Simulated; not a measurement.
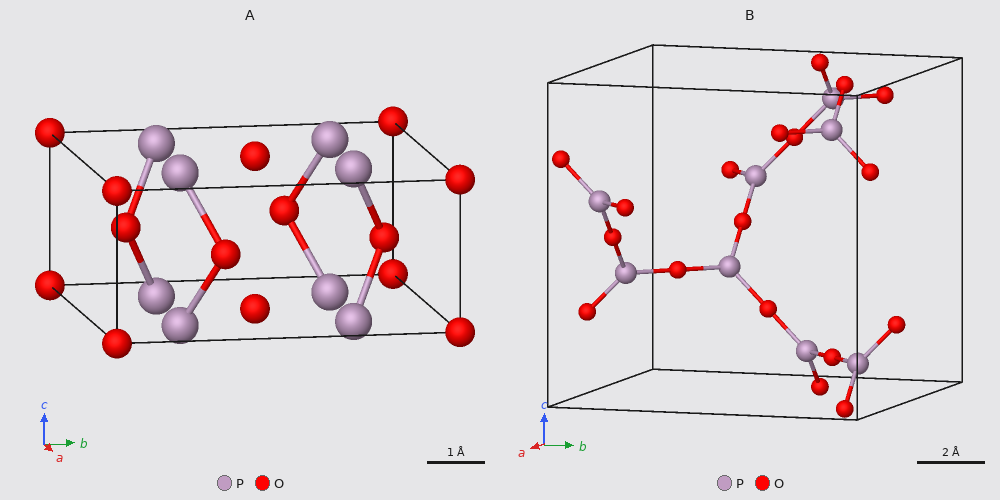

Two structures of P₂O₃, each relaxed to rest (conventional cells in solid outline, small ones repeated, not to one scale). Method: DFT PBE, scalar-relativistic, plane waves, PAW, without spin polarisation.

> What are A and B?

A: 10 atoms a cell on a primitive tetragonal lattice, P4/mbm. B: 20 atoms a cell on a body-centred cubic lattice, I4_132.

> A or B: which is lower in energy?

A is lower, by 239 meV/atom at this level of theory (energies at zero smearing). Volumes: A 10.8, B 47.4 Å³/atom.

One or both may be structure types tried for this composition rather than known phases.

Timing: of two timed runs behind this (PBE cell relaxation), the shorter needed 53 s of wall time and the longer 67 s, on one thread of AMD EPYC 7B13 (Zen 3) or Intel Xeon at 2.6 GHz (Ice Lake). Shared hosts; development build.
